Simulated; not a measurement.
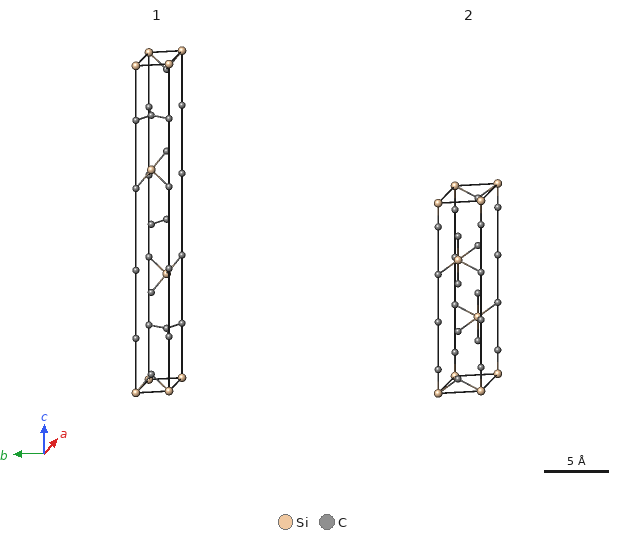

Two geometries of a crystal of SiC4 (a generated structure, set up in R-3m) (coarse preliminary run), drawn at one scale. One is the start of a relaxation, the other its converged end. A ball-and-stick model of the conventional cell (3 times the calculation's cell), seen from a free direction. Lengths and directions refer to the drawn axes.

Computed with an electronic-structure code, DFT PBE, scalar-relativistic, plane waves, PAW. Set-up: plane-wave cutoff 420 eV; k-point mesh 6 × 6 × 6; occupations gaussian; smearing width 0.1 eV; no spin polarisation; cell and atoms relaxed; force threshold 0.04 eV/Å; at most 70 steps.

### Which one is relaxed?

Structure 1 is the relaxed one. After 26 accepted moves (30 points after the start) the energy has fallen by 1346 meV per atom. Largest force component: 1.2 eV/Å at the start, 0.017 eV/Å at the end. The pressure goes from −23.01 to 0.14 GPa. The SCF was repeated 4 times at an unchanged geometry on a basis and grid sized afresh for the cell, which shifted the energy by 48.8 meV per atom at most. The largest moves relative to the cell, 1.18 Å, are those of C atoms. Si stays in place. Cell: a = b 3.376 → 2.608 Å (−22.7 %), c 16.540 → 28.433 Å (+71.9 %). Volume +2.6 %. Near-neighbour distances that change, for instance: C–Si 2.068 → 4.739 Å, C–C 2.387 → 1.506 Å, Si–Si 3.376 → 2.608 Å, C–Si 2.068 → 1.915 Å. New near contacts form: C–C (2.39 → 1.51 Å). Near contacts open: C–Si (2.07 → 4.74 Å). Among the angles between lasting bonds that change: C–Si–C 109.5° → 85.9°, C–Si–C 70.5° → 94.1°, Si–C–Si 109.5° → 85.9°. The space group stays R-3m (No. 166).

Time and hardware: the PBE cell relaxation behind this (5 atoms in its input) took 47 s (wall time) on one thread of Arm Neoverse V2, with a peak memory of 0.32 GiB. The command was `dft run input.yaml --threads 1 --pin off --max-ram 2560MiB --backend cpu --events-out ev --progress --plain --runs-dir out`. The host was shared with other jobs. The program was a development build.
